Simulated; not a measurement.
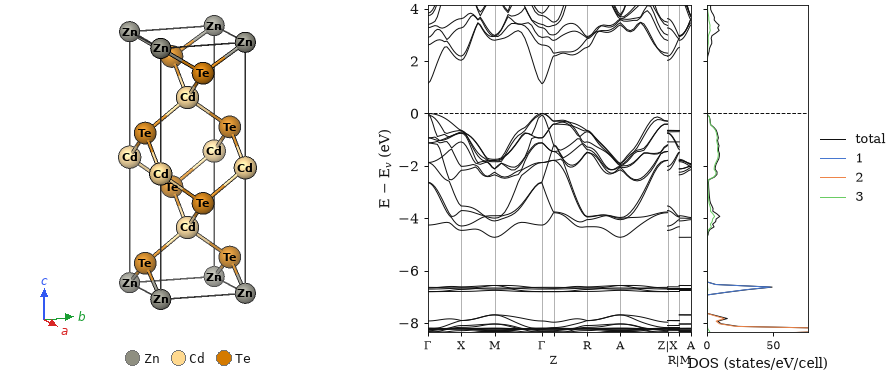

Band structure and density of states, beside the structure. Energies are counted from the top of the valence band. The partial curves are projected on Löwdin-orthogonalised atomic shells; they sum to less than the total at higher energies, where shells without a projector contribute.

Calculation on ZnCd3Te4, space group P-4m2 (No. 115), 8 atoms in the cell.

Method: DFT r2SCAN, scalar-relativistic, plane waves, PAW, no spin polarisation, 6×6×2 k mesh, 500 eV cutoff, Gaussian smearing of 0.02 eV.

Q: The numbered curves are projections. Which is which? The candidates: Cd 4d, Te 5p, Zn 3d.

A: 1 is Zn 3d; 2 is Cd 4d; 3 is Te 5p.

Q: Is there a gap? Give its size, its kind and where the band edges lie.

A: The material is gapped. The gap along this path is 1.14 eV and direct: both edges lie at Γ.

The structure is an invented one, so it need not be a known or stable phase. Spin-orbit coupling is left out, which matters for Te.

Run time: the r2SCAN single point behind this (8 atoms in its input) took 64 s on 4 threads of Intel Xeon 6975P-C (Granite Rapids), with a peak memory of 2.8 GiB. The host was shared, so the time is rough. The program was a development build.
